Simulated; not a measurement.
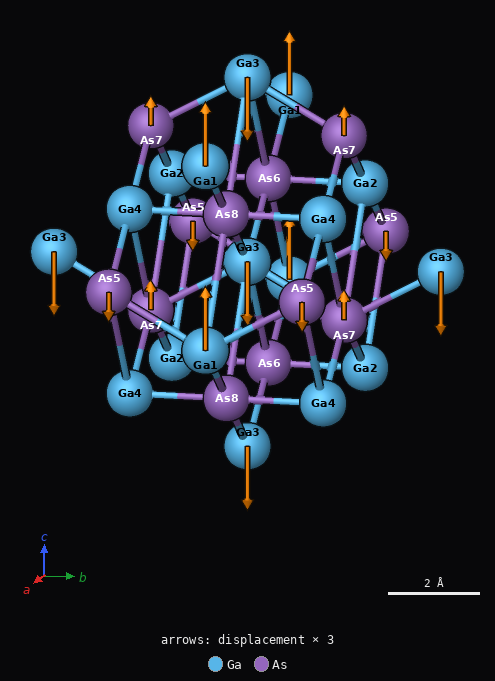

A relaxation of solid GaAs (a generated structure, set up in Pmma) (coarse preliminary run). The starting structure is drawn; orange arrows show the displacements (the part carried along by the change of the cell is left out), magnified 3 times.

A ball-and-stick model of the atoms within 5.0 Å of the atom that moves most (axes of the cell of the calculation), seen slightly off an axis.

Computed with DFT PBE, scalar-relativistic, plane waves, PAW. Settings: plane-wave cutoff 420 eV; k-point mesh 2 × 4 × 4; occupations gaussian; smearing width 0.1 eV; no spin polarisation; cell and atoms relaxed; force threshold 0.04 eV/Å; at most 70 steps.

> What did the optimiser do to the structure, and how much energy did it gain?

The largest moves relative to the cell, 0.49 Å, are those of Ga1 and Ga3. Ga3 goes along −c. Largest moves by element: Ga 0.49 Å, As 0.23 Å. The drawn cell changes as follows: a 7.695 → 7.812 Å (+1.5 %), b 4.382 → 5.231 Å (+19.4 %), c 4.149 → 3.962 Å (−4.5 %); the volume changes by +15.7 %. Among the contacts that change: Ga1–As6 3.294 → 2.840 Å, Ga2–As6 2.191 → 2.616 Å, As5–As6 3.267 → 3.654 Å, Ga1–As6 (another image) 2.424 → 2.725 Å. Bond angles that change, for instance: As5–Ga1–As5 122.6° → 161.8°, Ga1–As5–Ga1 122.6° → 161.8°, As6–Ga1–As8 105.1° → 91.6°. The space group stays Pmma (No. 51). Over 8 accepted moves (10 points after the start) the energy falls by 481 meV per atom. The largest force component goes from 1.7 to 0.0099 eV/Å. Pressure: 25.30 GPa at the start and 0.02 GPa at the end. The SCF was repeated twice at an unchanged geometry on a basis and grid sized afresh for the cell, which shifted the energy by 7.2 meV per atom at most. The run took 3 min on 1 thread of Intel(R) Xeon(R) Processor @ 2.70GHz, on a shared host, peak memory 0.54 GiB.

Limits of the set-up: the k-point mesh may be coarse for a cell with partly filled bands.
